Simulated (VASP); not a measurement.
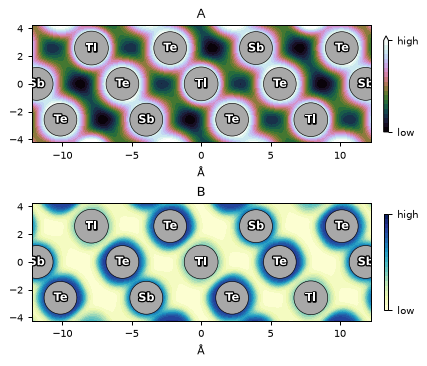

TlSbTe$_{2}$: 2 fields on the (110) plane of the conventional cell, with unlabelled colour scales. Grey discs cover the atomic cores.

Space group R-3m; started from the I-III-VI2 or I-V-VI2 ordering on rocksalt lattice prototype, which need not be the ambient phase.

All numbers below come from DFT, PBEsol, plane waves, PAW in VASP.

Q: Match the panels to the quantities (electron localisation function and valence pseudo-density).

A: Panel A: valence pseudo-density. Panel B: electron localisation function. From the grid: Sb–Te (3.10 Å): ρ at the midpoint is about 0.26 e/Å³; the ELF is about 0.60 at the midpoint. Tl–Te (3.41 Å): ρ at the midpoint is about 0.14 e/Å³; the ELF is about 0.25 at the midpoint.

Run time: the PBEsol single point behind this (4 atoms in its input) took 4 min of wall time on one MPI rank of Intel Xeon Platinum 8488C. Launch command: `mpirun -np 1 vasp_std`. The host was shared, so the time is rough.
